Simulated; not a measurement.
Consider TmAs.

```yaml
crystal:
  lattice:
    - [6.48108, 0.00000, 0.00000]
    - [0.00000, 0.00000, -6.48108]
    - [0.00000, 6.48108, 0.00000]
  atoms:
    - { symbol: Tm, position: [0.50000, 0.50000, 0.00000] }
    - { symbol: Tm, position: [0.00000, 0.50000, 0.50000] }
    - { symbol: Tm, position: [0.00000, 0.00000, 0.00000] }
    - { symbol: Tm, position: [0.50000, 0.00000, 0.50000] }
    - { symbol: As, position: [0.25000, 0.75000, 0.25000] }
    - { symbol: As, position: [0.75000, 0.75000, 0.75000] }
    - { symbol: As, position: [0.75000, 0.25000, 0.25000] }
    - { symbol: As, position: [0.25000, 0.25000, 0.75000] }
```

Space group F-43m; started from the zincblende prototype, which need not be the ambient phase; changed on purpose from its base cell (volume × 1.040); the SCF solution may not be the lowest one; Hubbard U of 6 eV on Tm f only; the program warned that the occupations lower the symmetry; spin-polarised.

Computed with DFT PBE+U, scalar-relativistic, plane waves, PAW.

> Predict the valence pseudo-density, electron localisation function and spin density between the atoms.

Tm–As (2.81 Å): ρ at the midpoint is about 0.31 e/Å³; the ELF is about 0.40 at the midpoint.
The spin density sits on Tm: +1.9 μB (×4) in one cell of 8 atoms: parallel moments, as they must be, since the calculation's own cell holds one magnetic site. The cell of the calculation (2 atoms) carries 2.0 μB of net spin moment.

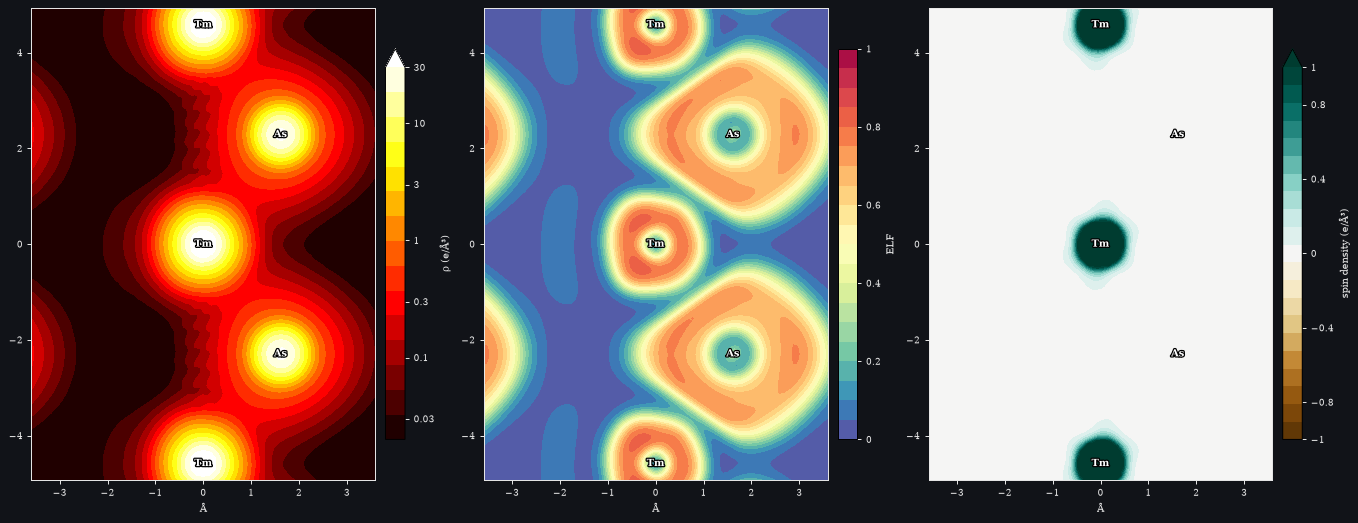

Computed valence pseudo-density, electron localisation function and spin density on the (110) plane of the conventional cell, in this order. 

The PBE+U single point behind this (2 atoms in its input) took 80 s of wall time on 2 threads of Arm Neoverse V2, with a peak memory of 0.67 GiB. Launch command: `dft run input.yaml --threads 2 --pin off --max-ram 2662MiB --backend cpu --events-out ev --progress --plain --runs-dir out`. The host was shared, and the program was a development build.
